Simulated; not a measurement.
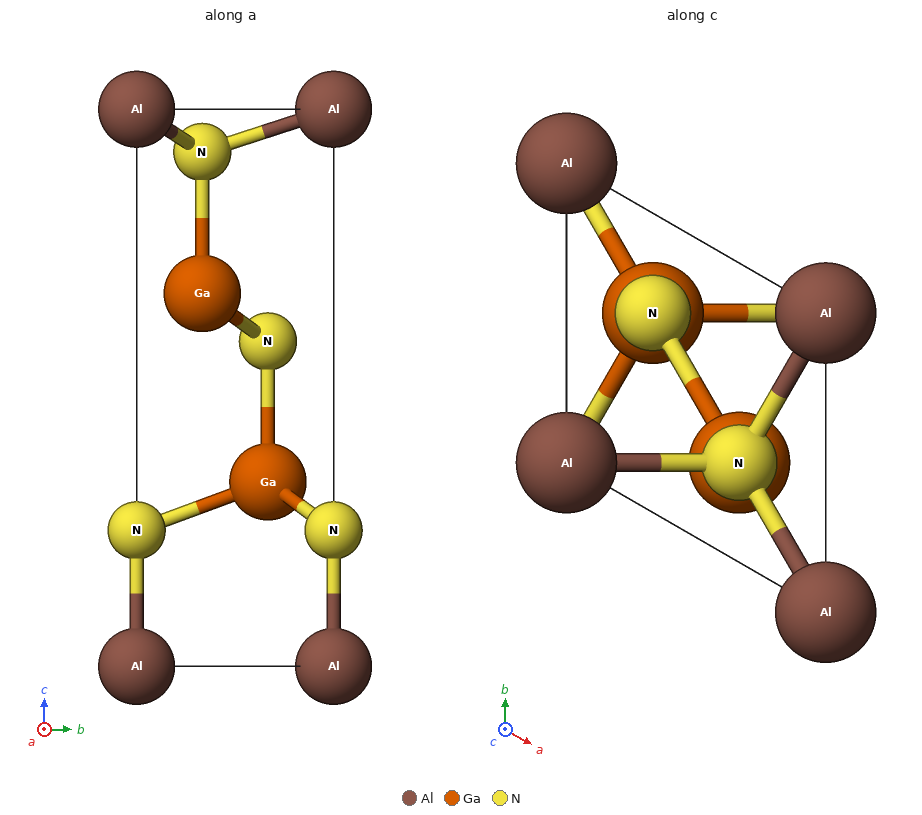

Crystal structure, ball-and-stick style, seen along the a axis and along the c axis. The wireframe shows the conventional unit cell.

AlGa2N3, space group P3m1 (No. 156), a = 3.15 Å, b = 3.15 Å, c = 7.72 Å, α = 90.00°, β = 90.00°, γ = 120.00°.

Method: difference of finished runs, DFT, PBE0, plane waves, PAW; plane-wave cutoff 420 eV.

Q: What is the band gap, if any?

A: An insulator at this level, with a gap of 4.33 eV.

The model was built from a structure type filled with these elements by a generator (whether the compound takes this form wasn't checked). Earlier steps of the study, as a rule a relaxation of our own, may have changed the cell and positions, so they can lie some per cent off the listed ones. An electronic-structure calculation with the program was run on it.
